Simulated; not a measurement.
## The perfect armchair GaN nanoribbon (N = 10, H edges)

What gap, if any, does the armchair GaN nanoribbon (N = 10, H edges) have, and how does it change under strain?

Method: DFT PBE, plane waves, PAW; relaxation of a wire's period, in the first sound run; inputs show where later runs differ.

### Step 1. The structure

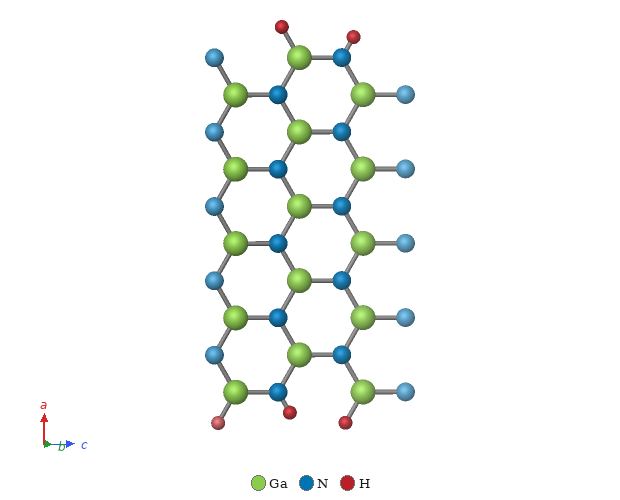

The cell as given, from the side, with the c axis across the page (gallium green, nitrogen blue, hydrogen red). Some periodic images of atoms are drawn too.

The cell holds 24 atoms: 10 Ga, 10 N and 4 H. Its edges and angles: a = 24.069 Å, b = 7.000 Å, c = 5.550 Å, α = 90.0°, β = 90.0°, γ = 90.0°. Vacuum lies along a and b. The structure's axis is c.

As a file:

```xyz
24
Lattice="24.0690 0.0000 0.0000 0.0000 7.0000 0.0000 0.0000 0.0000 5.5500" Properties=species:S:1:pos:R:3
Ga    4.8250    3.5000    0.0000
Ga    8.0293    3.5000    0.0000
Ga   11.2336    3.5000    0.0000
Ga   14.4379    3.5000    0.0000
Ga   17.6422    3.5000    0.0000
N     4.8250    3.5000    1.8500
N     8.0293    3.5000    1.8500
N    11.2336    3.5000    1.8500
N    14.4379    3.5000    1.8500
N    17.6422    3.5000    1.8500
H    20.5694    3.5000    2.0100
H     3.9417    3.5000    2.3600
Ga    6.4272    3.5000    2.7750
Ga    9.6315    3.5000    2.7750
Ga   12.8358    3.5000    2.7750
Ga   16.0400    3.5000    2.7750
Ga   19.2443    3.5000    2.7750
N     6.4272    3.5000    4.6250
N     9.6315    3.5000    4.6250
N    12.8358    3.5000    4.6250
N    16.0400    3.5000    4.6250
N    19.2443    3.5000    4.6250
H     3.5000    3.5000    4.7850
H    20.1277    3.5000    5.1350
```

### Step 2. Relaxing the period

Band widths follow the bond lengths, so the wire is relaxed first. The atoms and the third cell vector are free; the box across stays fixed as vacuum. A Fermi-Dirac smearing is set since the result may be a metal. The pressure printed is a third of the stress's trace over the whole box, vacuum included; only the stress along the axis is relaxed.

input.yaml reads:

```yaml
crystal:
  lattice:
    - [24.069, 0.0, 0.0]
    - [0.0, 7.0, 0.0]
    - [0.0, 0.0, 5.55]
  atoms:
    - { symbol: Ga, position: [0.200466113, 0.5, 0.0] }
    - { symbol: Ga, position: [0.333595615, 0.5, 0.0] }
    - { symbol: Ga, position: [0.466725118, 0.5, 0.0] }
    - { symbol: Ga, position: [0.59985462, 0.5, 0.0] }
    - { symbol: Ga, position: [0.732984122, 0.5, 0.0] }
    - { symbol: "N", position: [0.200466113, 0.5, 0.333333333] }
    - { symbol: "N", position: [0.333595615, 0.5, 0.333333333] }
    - { symbol: "N", position: [0.466725118, 0.5, 0.333333333] }
    - { symbol: "N", position: [0.59985462, 0.5, 0.333333333] }
    - { symbol: "N", position: [0.732984122, 0.5, 0.333333333] }
    - { symbol: H, position: [0.854599722, 0.5, 0.362162162] }
    - { symbol: H, position: [0.163765547, 0.5, 0.425225225] }
    - { symbol: Ga, position: [0.267030864, 0.5, 0.5] }
    - { symbol: Ga, position: [0.400160366, 0.5, 0.5] }
    - { symbol: Ga, position: [0.533289869, 0.5, 0.5] }
    - { symbol: Ga, position: [0.666419371, 0.5, 0.5] }
    - { symbol: Ga, position: [0.799548874, 0.5, 0.5] }
    - { symbol: "N", position: [0.267030864, 0.5, 0.833333333] }
    - { symbol: "N", position: [0.400160366, 0.5, 0.833333333] }
    - { symbol: "N", position: [0.533289869, 0.5, 0.833333333] }
    - { symbol: "N", position: [0.666419371, 0.5, 0.833333333] }
    - { symbol: "N", position: [0.799548874, 0.5, 0.833333333] }
    - { symbol: H, position: [0.145415264, 0.5, 0.862162162] }
    - { symbol: H, position: [0.836249439, 0.5, 0.925225225] }
kpoints:
  mp_grid: { grid: [1, 1, 15] }
scf:
  occupations: { method: fermi_dirac, width: 0.05 }
hamiltonian:
  xc: pbe
relax:
  cell: { fix: [a, b, alpha, beta, gamma] }
  max_steps: 45
  f_tol: 0.03
```

Launch:

```bash
$ dft run input.yaml --threads 4 --pin off --max-ram 16384MiB --backend cpu --events-out ev --progress --plain --runs-dir out
```

Numbers of over 12 decimals in the logs are rounded to 6 here.

What it wrote:

```text
Engine: dft, aarch64-unknown-linux-gnu
Pseudopotentials: kind: paw
Pseudopotential: Ga, paw, valence charge 13, recommended cutoff 420 eV (normal), Ga.paw
Pseudopotential: N, paw, valence charge 5, recommended cutoff 420 eV (normal), N.paw
Pseudopotential: H, paw, valence charge 1, recommended cutoff 420 eV (normal), H.paw
Functional definition: PBE
  parameter kappa = 0.804
  parameter beta = 0.066725
  exchange = pbe_x(kappa = kappa, mu = beta*pi^2/3)
  correlation = pbe_c(beta = beta)
Crystal: 24 atoms, lattice volume = 935.081 Å³
Basis set: ecut = 420 eV, 18237 PW (Γ), exchange–correlation on 324×96×80 points (8 copies of the dense FFT grid, shifted against one another)
Bands: 116, of which v1, the nominal top of the filled ones, is band 92 counted from 1 (91 counted from 0)
Symmetry: 4 space group operations
Space group: Pmc21 (ITA 26), of the structure as read, at distance tolerance 9.8e-5 Å
k-points: 8 of 15 (time reversal used)
Non-local potential: Ga, projectors of the file, l = 0: 2, l = 1: 2, l = 2: 3, l = 3: 1
Non-local potential: N, projectors of the file, l = 0: 2, l = 1: 2, l = 2: 1
Non-local potential: H, projectors of the file, l = 0: 2, l = 1: 1
PAW form: soft (Blöchl's): semilocal exchange-correlation on the pseudo side does not see the compensation charge
PAW one-centre angular grid: Ga, 590 points (default); XC on 64 Gauss nodes
PAW one-centre angular grid: N, 110 points (default); XC on 64 Gauss nodes
PAW one-centre angular grid: H, 110 points (default); XC on 64 Gauss nodes
Initial density: superposition of atomic densities (neutral atoms: chi_scale 0, normalization atom), corrected by the library's trained network
Initial wavefunctions: pseudopotential atomic-orbital guess
Functional: x = pbe(κ = 0.804, μ = 0.219515), c = pbe(β = 0.066725)
SCF iter   1: F=—  HF=-41735.181001 eV  |F-HF|=—  |Δ(HF+E_count)|=         —  Δρ=2.27e-3  dr2=3.57e-2  ethr=1.77e-3  ⟨swp⟩=6.0  Hψ=3981  notcnv=0  defer=9
preconditioner: auto → Resta (q_TF=auto, 2.081 Å⁻¹)  ε∞=2.2  [insulator: Δε(μ)=2.321 eV  Ē_g=14.849 eV  σ=0.050 eV  W_gap=1.00  n_scr=132 (ndim 8)  ℏωp=16.5 eV  f_vac=0.606  D(μ)=0.00/eV (n_scr^D=0)  ε∞_Penn≈2.2  vacuum switching on, ρ_ref=1.6e-2 e/Å³]
SCF iter   2: F=—  HF=-41735.197804 eV  |F-HF|=—  |Δ(HF+E_count)|=   1.68e-2  Δρ=9.61e-4  dr2=6.90e-3  ethr=1.94e-5  ⟨swp⟩=2.0  Hψ=1744  notcnv=0  defer=136
SCF iter   3: F=—  HF=-41735.204565 eV  |F-HF|=—  |Δ(HF+E_count)|=   6.76e-3  Δρ=5.13e-4  dr2=1.87e-3  ethr=3.75e-6  ⟨swp⟩=2.0  Hψ=1116  notcnv=0  defer=136
SCF iter   4: F=—  HF=-41735.205394 eV  |F-HF|=—  |Δ(HF+E_count)|=   8.29e-4  Δρ=1.24e-4  dr2=1.68e-4  ethr=1.02e-6  ⟨swp⟩=2.5  Hψ=1588  notcnv=0  defer=136
SCF iter   5: F=—  HF=-41735.205383 eV  |F-HF|=—  |Δ(HF+E_count)|=   1.08e-5  Δρ=5.94e-5  dr2=3.45e-5  ethr=9.14e-8  ⟨swp⟩=2.0  Hψ=1518  notcnv=0  defer=136
SCF iter   6: F=—  HF=-41735.205363 eV  |F-HF|=—  |Δ(HF+E_count)|=   2.04e-5  Δρ=1.97e-5  dr2=3.73e-6  ethr=1.88e-8  ⟨swp⟩=2.0  Hψ=1249  notcnv=0  defer=136
SCF iter   7: F=—  HF=-41735.205368 eV  |F-HF|=—  |Δ(HF+E_count)|=   5.12e-6  Δρ=6.24e-6  dr2=3.01e-7  ethr=2.02e-9  ⟨swp⟩=2.0  Hψ=1544  notcnv=0  defer=136
SCF iter   8: F=-41735.205368 eV  HF=-41735.205368 eV  |F-HF|=3.59e-8  |Δ(HF+E_count)|=   3.06e-7  Δρ=2.05e-6  dr2=3.40e-8  ethr=5.43e-11  ⟨swp⟩=5.0  Hψ=3209  notcnv=0
SCF 1 converged in 8 iterations: F = -41735.205368 eV  dr2 = 3.40e-8
  greatest PAW one-centre occupation: 0.996 electrons in one spin orbital (limit 2), on the Ga atom at site 0 (counted from 0), in its partial waves of l = 2
relax step   1: F+E_penalty+E_count = -41735.20536810 eV  Δ(F+E_penalty+E_count) = +0.000e0 eV  max|allowed force component| = 5.321e-1 eV/Å  Δτ_max = 0.0000 Å  P = +0.260 GPa  Ω = 935.081 Å³  fix = [a, b, alpha, beta, gamma]  reactions: a +0.263, b +0.241 GPa  (8 SCF iters, dr2 threshold 1.00e-7 eV, accepted)
Crystal: 24 atoms, lattice volume = 936.688 Å³
Basis set: ecut = 420 eV, 18261 PW (Γ), exchange–correlation on 324×96×80 points (8 copies of the dense FFT grid, shifted against one another)
Initial density: handed on by an earlier stage of this run
Initial wavefunctions: those handed on with the density
iter 1 solved again at ethr=4.85e-5 eV; its pass at ethr=3.10e-3 eV (dr2=8.92e-2 eV) is discarded
SCF iter   1: F=—  HF=-41735.315596 eV  |F-HF|=—  |Δ(HF+E_count)|=         —  Δρ=3.58e-3  dr2=8.76e-2  ethr=4.85e-5  ⟨swp⟩=3.2  Hψ=3689  notcnv=0
preconditioner: auto → Resta (q_TF=auto, 2.080 Å⁻¹)  ε∞=2.2  [insulator: Δε(μ)=2.378 eV  Ē_g=14.823 eV  σ=0.050 eV  W_gap=1.00  n_scr=132 (ndim 8)  ℏωp=16.5 eV  f_vac=0.607  D(μ)=0.00/eV (n_scr^D=0)  ε∞_Penn≈2.2  vacuum switching on, ρ_ref=1.6e-2 e/Å³]
SCF iter   2: F=—  HF=-41735.293693 eV  |F-HF|=—  |Δ(HF+E_count)|=   2.19e-2  Δρ=1.72e-3  dr2=1.49e-2  ethr=4.76e-5  ⟨swp⟩=2.4  Hψ=1370  notcnv=0
SCF iter   3: F=—  HF=-41735.292092 eV  |F-HF|=—  |Δ(HF+E_count)|=   1.60e-3  Δρ=7.67e-4  dr2=5.63e-3  ethr=8.09e-6  ⟨swp⟩=2.0  Hψ=1659  notcnv=0
SCF iter   4: F=—  HF=-41735.291043 eV  |F-HF|=—  |Δ(HF+E_count)|=   1.05e-3  Δρ=2.00e-4  dr2=2.50e-4  ethr=3.06e-6  ⟨swp⟩=2.0  Hψ=1660  notcnv=0
SCF iter   5: F=—  HF=-41735.290972 eV  |F-HF|=—  |Δ(HF+E_count)|=   7.03e-5  Δρ=6.45e-5  dr2=3.31e-5  ethr=1.36e-7  ⟨swp⟩=2.0  Hψ=1424  notcnv=0
SCF iter   6: F=—  HF=-41735.290975 eV  |F-HF|=—  |Δ(HF+E_count)|=   2.42e-6  Δρ=2.35e-5  dr2=4.85e-6  ethr=1.80e-8  ⟨swp⟩=2.0  Hψ=1656  notcnv=0
SCF iter   7: F=-41735.290976 eV  HF=-41735.290975 eV  |F-HF|=2.19e-7  |Δ(HF+E_count)|=   6.59e-7  Δρ=7.69e-6  dr2=4.22e-7  ethr=1.30e-9  ⟨swp⟩=5.0  Hψ=2768  notcnv=0
SCF 2 converged in 7 iterations: F = -41735.290976 eV  dr2 = 4.22e-7
relax step   2: F+E_penalty+E_count = -41735.29097568 eV  Δ(F+E_penalty+E_count) = -8.561e-2 eV  max|allowed force component| = 2.403e-1 eV/Å  Δτ_max = 0.0592 Å  P = +0.133 GPa  Ω = 936.688 Å³  energy of the carried Pulay correction = -1.253e-3 eV  fix = [a, b, alpha, beta, gamma]  reactions: a +0.099, b +0.240 GPa  (7 SCF iters, dr2 threshold 2.40e-6 eV, accepted)
Crystal: 24 atoms, lattice volume = 937.986 Å³
Basis set: ecut = 420 eV, 18281 PW (Γ), exchange–correlation on 324×96×80 points (8 copies of the dense FFT grid, shifted against one another)
iter 1 solved again at ethr=9.04e-6 eV; its pass at ethr=3.10e-3 eV (dr2=1.66e-2 eV) is discarded
SCF iter   1: F=—  HF=-41735.304077 eV  |F-HF|=—  |Δ(HF+E_count)|=         —  Δρ=1.41e-3  dr2=1.44e-2  ethr=9.04e-6  ⟨swp⟩=2.2  Hψ=3505  notcnv=0
[...]
SCF iter   6: F=-41735.300019 eV  HF=-41735.300020 eV  |F-HF|=3.80e-7  |Δ(HF+E_count)|=   1.21e-7  Δρ=1.04e-5  dr2=1.07e-6  ethr=1.30e-9  ⟨swp⟩=5.0  Hψ=3295  notcnv=0
SCF 3 converged in 6 iterations: F = -41735.300019 eV  dr2 = 1.07e-6
  greatest PAW one-centre occupation: 0.996 electrons in one spin orbital (limit 2), on the Ga atom at site 16 (counted from 0), in its partial waves of l = 2
relax step   3: F+E_penalty+E_count = -41735.30001917 eV  Δ(F+E_penalty+E_count) = -9.043e-3 eV  max|allowed force component| = 5.049e-2 eV/Å  Δτ_max = 0.0223 Å  P = +0.080 GPa  Ω = 937.986 Å³  energy of the carried Pulay correction = -2.263e-3 eV  fix = [a, b, alpha, beta, gamma]  reactions: a +0.021, b +0.239 GPa  (6 SCF iters, dr2 threshold 2.40e-6 eV, accepted)
[...]
relax step   4: F+E_penalty+E_count = -41735.30025829 eV  Δ(F+E_penalty+E_count) = -2.391e-4 eV  max|allowed force component| = 1.537e-2 eV/Å  Δτ_max = 0.0046 Å  P = +0.079 GPa  Ω = 938.118 Å³  energy of the carried Pulay correction = -2.366e-3 eV  fix = [a, b, alpha, beta, gamma]  reactions: a -0.000, b +0.238 GPa  (5 SCF iters, dr2 threshold 1.59e-7 eV, accepted)
Initial wavefunctions: pseudopotential atomic-orbital guess (no wavefunctions were taken with the density)
iter 1 solved again at ethr=6.75e-8 eV; its pass at ethr=3.10e-3 eV (dr2=1.24e-4 eV) is discarded
SCF iter   1: F=—  HF=-41735.296896 eV  |F-HF|=—  |Δ(HF+E_count)|=         —  Δρ=7.64e-5  dr2=1.53e-6  ethr=6.75e-8  ⟨swp⟩=4.1  Hψ=7044  notcnv=0
preconditioner: auto → Resta (q_TF=auto, 2.080 Å⁻¹)  ε∞=2.2  [insulator: Δε(μ)=2.384 eV  Ē_g=14.811 eV  σ=0.050 eV  W_gap=1.00  n_scr=132 (ndim 8)  ℏωp=16.4 eV  f_vac=0.607  D(μ)=0.00/eV (n_scr^D=0)  ε∞_Penn≈2.2  vacuum switching on, ρ_ref=1.6e-2 e/Å³]
SCF iter   2: F=—  HF=-41735.300637 eV  |F-HF|=—  |Δ(HF+E_count)|=   3.74e-3  Δρ=3.83e-5  dr2=4.03e-7  ethr=8.32e-10  ⟨swp⟩=3.0  Hψ=1894  notcnv=0
SCF iter   3: F=—  HF=-41735.302270 eV  |F-HF|=—  |Δ(HF+E_count)|=   1.63e-3  Δρ=1.21e-5  dr2=1.31e-7  ethr=2.19e-10  ⟨swp⟩=3.0  Hψ=1843  notcnv=0
SCF iter   4: F=—  HF=-41735.302508 eV  |F-HF|=—  |Δ(HF+E_count)|=   2.37e-4  Δρ=1.32e-6  dr2=1.38e-8  ethr=7.10e-11  ⟨swp⟩=3.1  Hψ=1776  notcnv=0
SCF iter   5: F=—  HF=-41735.302510 eV  |F-HF|=—  |Δ(HF+E_count)|=   2.40e-6  Δρ=5.31e-7  dr2=3.41e-9  ethr=7.50e-12  ⟨swp⟩=2.8  Hψ=1721  notcnv=0
SCF iter   6: F=—  HF=-41735.302510 eV  |F-HF|=—  |Δ(HF+E_count)|=   3.71e-7  Δρ=1.75e-7  dr2=2.97e-10  ethr=1.86e-12  ⟨swp⟩=2.0  Hψ=1514  notcnv=0
SCF iter   7: F=-41735.302510 eV  HF=-41735.302510 eV  |F-HF|=3.61e-9  |Δ(HF+E_count)|=   6.70e-8  Δρ=7.43e-8  dr2=5.75e-11  ethr=1.00e-12  ⟨swp⟩=5.0  Hψ=2973  notcnv=0
SCF 5 converged in 7 iterations: F = -41735.302510 eV  dr2 = 5.75e-11
relax step   5: F+E_penalty+E_count = -41735.30251041 eV  Δ(F+E_penalty+E_count) = -2.252e-3 eV  max|allowed force component| = 1.558e-2 eV/Å  Δτ_max = 0.0000 Å  P = +0.082 GPa  Ω = 938.118 Å³  fix = [a, b, alpha, beta, gamma]  reactions: a -0.005, b +0.252 GPa  stress off target by 8.44e-4 GPa on what of the cell is left free  SCF on the basis re-selected at this cell (its energy is not comparable with the rows above)  (7 SCF iters)
basis re-selected at this cell: Δ(F+E_penalty+E_count) = -2.252e-3 eV, ΔP = +0.003 GPa vs the last step (what re-selecting the basis moved, of the pressure what is left beyond the Pulay correction that the steps carried, after the strain that the cell walked since its last selection, with what the two solves' SCF thresholds leave and, on support functions, any second-order correction that the steps lacked; it is no m [...]
SCF converged after 7 iterations
Free energy (F): -41735.302510 eV
Harris-Foulkes:  -41735.302510 eV  (|F-HF|=3.61e-9)
Internal energy: -41735.302510 eV  (E = F + TS)
E sigma→0 (E₀):  -41735.302510 eV
Fermi energy:    -0.459470 eV
--- Per-component energies (eV) ---
  E_band       = -2070.722210
  E_kinetic    = 2501.326035
  E_local      = -73561.863513  (includes V_loc(G=0)·N_el)
  E_nonlocal   = 4731.682050
  E_hartree    = 34982.551234
  E_xc         = -1312.521598
  E_vxc        = -1369.800214  (∫ρ·V_xc dr)
  E_paw        = -21182.922089  (= ΣΔE_a)
  E_vpaw       = -4337.163204  (= ΣTr[D̂ρ^β])
  E_aug_tail   = -0.005426  (compensation charges beyond the density's cutoff)
  E_ewald      = 12106.450796
  E_smearing   = -0.000000  (= −TS)
  E_closure    = 0.000000  (closes the sum)
  Σ components = -41735.302510   (vs F -41735.302510, Δ=0.00e0)
--- Forces (eV/Å), atoms counted from 1 ---
  atom   1  Ga    -0.00633188     0.00000000    -0.00072941
  atom   2  Ga    -0.00347767     0.00000000     0.00105746
  atom   3  Ga    -0.00344780     0.00000000    -0.00022096
  atom   4  Ga    -0.00193780     0.00000000    -0.00118849
  atom   5  Ga     0.00120109     0.00000000    -0.00465183
  atom   6  N     -0.00041727     0.00000000     0.01558372
  atom   7  N      0.00157433     0.00000000     0.00044541
  atom   8  N      0.00115607     0.00000000     0.00016292
  atom   9  N      0.00037324     0.00000000    -0.00017881
  atom  10  N     -0.00143838     0.00000000     0.00154832
  atom  11  H     -0.00121896     0.00000000     0.00010870
  atom  12  H      0.00661823     0.00000000    -0.01193891
  atom  13  Ga    -0.00120109     0.00000000    -0.00465183
  atom  14  Ga     0.00193780     0.00000000    -0.00118849
  atom  15  Ga     0.00344780     0.00000000    -0.00022096
  atom  16  Ga     0.00347767     0.00000000     0.00105746
  atom  17  Ga     0.00633188     0.00000000    -0.00072941
  atom  18  N      0.00143838     0.00000000     0.00154832
  atom  19  N     -0.00037324     0.00000000    -0.00017881
  atom  20  N     -0.00115607     0.00000000     0.00016292
  atom  21  N     -0.00157433     0.00000000     0.00044541
  atom  22  N      0.00041727     0.00000000     0.01558372
  atom  23  H      0.00121896     0.00000000     0.00010870
  atom  24  H     -0.00661823     0.00000000    -0.01193891
  max |Σ_I F_I| component: 3.75e-6 eV/Å
--- Stress (GPa, compression-positive) ---
       -0.004767       0.000000       0.000000
        0.000000       0.252039       0.000000
        0.000000       0.000000      -0.000844
  P = ⅓ Tr σ = 0.0821 GPa (0.821 kbar)
--- Relaxed structure (4 steps of the walk, 4 accepted, 1 SCFs on fresh bases) ---
  F+E_penalty+E_count = -41735.30251041 eV   max|allowed force component| = 1.558e-2 eV/Å   (the final SCF, on the basis selected at the relaxed cell)
  cell:  # Å, volume = 938.1181 Å³
    - [24.069, 0.0, 0.0]
    - [0.0, 7.0, 0.0]
    - [0.0, 0.0, 5.568028]
  atoms:
    - { symbol: Ga, position: [0.198718, 0.5, -0.00416107] }
    - { symbol: Ga, position: [0.333066, 0.5, 0.00311663] }
    - { symbol: Ga, position: [0.466521, 0.5, 0.0028703] }
    - { symbol: Ga, position: [0.599869, 0.5, 0.00290346] }
    - { symbol: Ga, position: [0.732924, 0.5, 0.00384157] }
    - { symbol: N, position: [0.202752, 0.5, 0.324487] }
    - { symbol: N, position: [0.333501, 0.5, 0.336081] }
    - { symbol: N, position: [0.466788, 0.5, 0.336036] }
    - { symbol: N, position: [0.600214, 0.5, 0.336149] }
    - { symbol: N, position: [0.733810, 0.5, 0.336453] }
    - { symbol: H, position: [0.857615, 0.5, 0.358712] }
    - { symbol: H, position: [0.166315, 0.5, 0.417565] }
    - { symbol: Ga, position: [0.267076, 0.5, 0.503842] }
    - { symbol: Ga, position: [0.400131, 0.5, 0.502903] }
    - { symbol: Ga, position: [0.533479, 0.5, 0.502870] }
    - { symbol: Ga, position: [0.666934, 0.5, 0.503117] }
    - { symbol: Ga, position: [0.801282, 0.5, 0.495839] }
    - { symbol: N, position: [0.266190, 0.5, 0.836453] }
    - { symbol: N, position: [0.399786, 0.5, 0.836149] }
    - { symbol: N, position: [0.533212, 0.5, 0.836036] }
    - { symbol: N, position: [0.666499, 0.5, 0.836081] }
    - { symbol: N, position: [0.797248, 0.5, 0.824487] }
    - { symbol: H, position: [0.142385, 0.5, 0.858712] }
    - { symbol: H, position: [0.833685, 0.5, 0.917565] }
```

Wall time 2.2 min (4 threads of Arm Neoverse V1, shared host); peak memory 2.4 GiB; 8.2 min of CPU time.

Step by step:

| step | energy less that of the first step (eV) | largest force component (eV/Å) | pressure (GPa) | volume (Å³) |
| --- | --- | --- | --- | --- |
| 1 | 0.0000 | 0.5321 | 0.26 | 935.08 |
| 2 | -0.0856 | 0.2403 | 0.13 | 936.69 |
| 3 | -0.0947 | 0.0505 | 0.08 | 937.99 |
| 4 | -0.0949 | 0.0154 | 0.08 | 938.12 |
| 5* | -0.0971 | 0.0156 | 0.08 | 938.12 |

Relaxation steps marked * repeat the geometry before them on a plane-wave basis chosen anew for their cell, so energy and pressure can jump there.

Forces are held to the 4 operations that the run works with; a distortion that breaks them can't arise in this run.

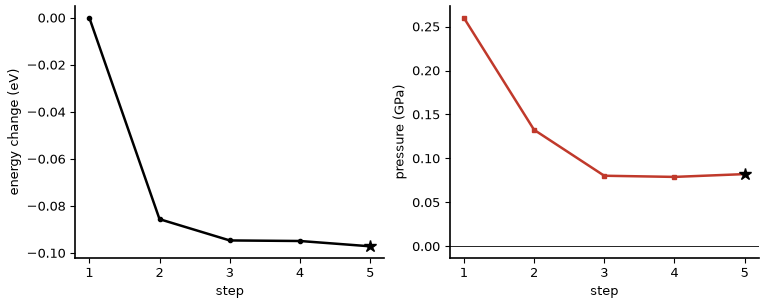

Energy and pressure along the relaxation. Stars mark steps on a basis chosen anew.

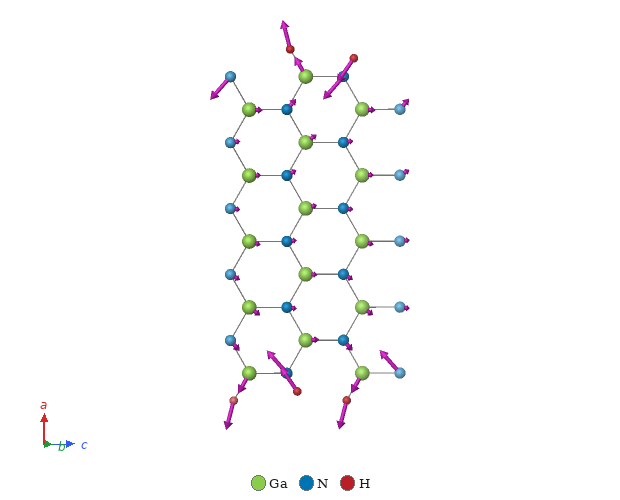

Displacements in the relaxation, exaggerated, measured against the changing cell; the longest in the cell stands for 0.08 Å. Some periodic images of atoms are drawn too.

| cell as run | before | after | change |
| --- | --- | --- | --- |
| c (Å) | 5.550 | 5.568 | +0.3 % |

The atoms that moved most (Å, along periodic axes as changes of fractional coordinates times the final cell, across vacuum about the mean position):

| atom | dx | dy | dz | length |
| --- | --- | --- | --- | --- |
| H11 | 0.073 | 0.000 | -0.019 | 0.075 |
| H23 | -0.073 | 0.000 | -0.019 | 0.075 |
| H12 | 0.062 | 0.000 | -0.043 | 0.075 |
| H24 | -0.062 | 0.000 | -0.043 | 0.075 |
| N22 | -0.055 | 0.000 | -0.049 | 0.074 |
| N6 | 0.055 | 0.000 | -0.049 | 0.074 |
| Ga1 | -0.042 | 0.000 | -0.023 | 0.048 |
| Ga17 | 0.042 | 0.000 | -0.023 | 0.048 |

Final coordinates:

```cif
data_structure
_symmetry_space_group_name_H-M 'P 1'
_symmetry_Int_Tables_number 1
_cell_length_a 24.0690
_cell_length_b 7.0000
_cell_length_c 5.5680
_cell_angle_alpha 90.000
_cell_angle_beta 90.000
_cell_angle_gamma 90.000
_cell_volume 938.12
loop_
_atom_site_label
_atom_site_type_symbol
_atom_site_fract_x
_atom_site_fract_y
_atom_site_fract_z
_atom_site_occupancy
Ga1 Ga 0.19872 0.50000 0.99584 1
Ga2 Ga 0.33307 0.50000 0.00312 1
Ga3 Ga 0.46652 0.50000 0.00287 1
Ga4 Ga 0.59987 0.50000 0.00290 1
Ga5 Ga 0.73292 0.50000 0.00384 1
N6 N 0.20275 0.50000 0.32449 1
N7 N 0.33350 0.50000 0.33608 1
N8 N 0.46679 0.50000 0.33604 1
N9 N 0.60021 0.50000 0.33615 1
N10 N 0.73381 0.50000 0.33645 1
H11 H 0.85762 0.50000 0.35871 1
H12 H 0.16631 0.50000 0.41756 1
Ga13 Ga 0.26708 0.50000 0.50384 1
Ga14 Ga 0.40013 0.50000 0.50290 1
Ga15 Ga 0.53348 0.50000 0.50287 1
Ga16 Ga 0.66693 0.50000 0.50312 1
Ga17 Ga 0.80128 0.50000 0.49584 1
N18 N 0.26619 0.50000 0.83645 1
N19 N 0.39979 0.50000 0.83615 1
N20 N 0.53321 0.50000 0.83604 1
N21 N 0.66650 0.50000 0.83608 1
N22 N 0.79725 0.50000 0.82449 1
H23 H 0.14238 0.50000 0.85871 1
H24 H 0.83369 0.50000 0.91756 1
```

Numbers from this step:

```
cell length along the wire : 5.568 Å
```

The cell's length comes to 5.568 Å with spin left out.

(Continued in part 2 of 3.)

[Logs are printed without paths, hosts, clocks, repeated set-up lines and the standing remarks that a program may print on its own settings, such as how far it seeks lower states.]

[Hosts, paths, dates, database ids (printed as entryN), source tags and the programs' standing remarks are cut or masked in the printed files.]
